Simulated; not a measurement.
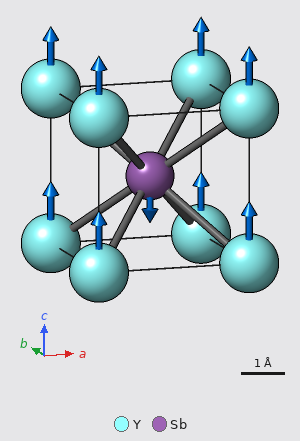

The lowest optical mode of solid YSb (a generated structure) at a fixed volume, space group Pm-3m (No. 221), at the zone centre. The blue arrows give the relative displacements of the atoms. Style: ball-and-stick. Shown: the cell of the calculation, slightly off an axis.

Method: DFT PBE+D3(BJ), scalar-relativistic, plane waves, PAW.

Input
```yaml
crystal:
  lattice:
    - [3.7519, 0.0, 0.0]
    - [0.0, 3.7519, 0.0]
    - [0.0, 0.0, 3.7519]
  atoms:
    - { symbol: "Y", position: [0.0, 0.0, 0.0] }
    - { symbol: Sb, position: [0.5, 0.5, 0.5] }
basis:
  ecutwfc: 420
kpoints:
  mp_grid: { grid: [12, 12, 12] }
hamiltonian:
  xc: pbe
  dispersion: d3bj
scf:
  occupations: { method: fermi_dirac, width: 0.15 }
output:
  eigenvalues: true
phonons:
  method: dfpt
  eigenvectors: true
```

Command:
```bash
dft run input.yaml --threads 1 --pin off --max-ram 2560MiB --backend cpu --events-out ev --progress --plain --runs-dir out
```

The frequencies depend somewhat on the k-mesh and the smearing.

> Is this crystal at a minimum with respect to the drawn distortion?

Yes: this softest mode has a real frequency, and so have all others here. That speaks for this wave vector alone: the rest of the zone isn't judged here. This is the T₁u mode (triply degenerate; one member of the set is drawn) at 118 cm⁻¹, the only optical level, infrared-active by symmetry. The Y sublattice moves against the Sb sublattice, along c; the kinetic energy is shared as Y 58 %, Sb 42 %. In this calculation the crystal has no gap, so free carriers would screen its infrared response.

The PBE+D3(BJ) phonon run behind this took 47 s of wall time on one thread of Arm Neoverse V2, with a peak memory of 0.78 GiB. The host was shared, so the time is rough. The program was a development build.
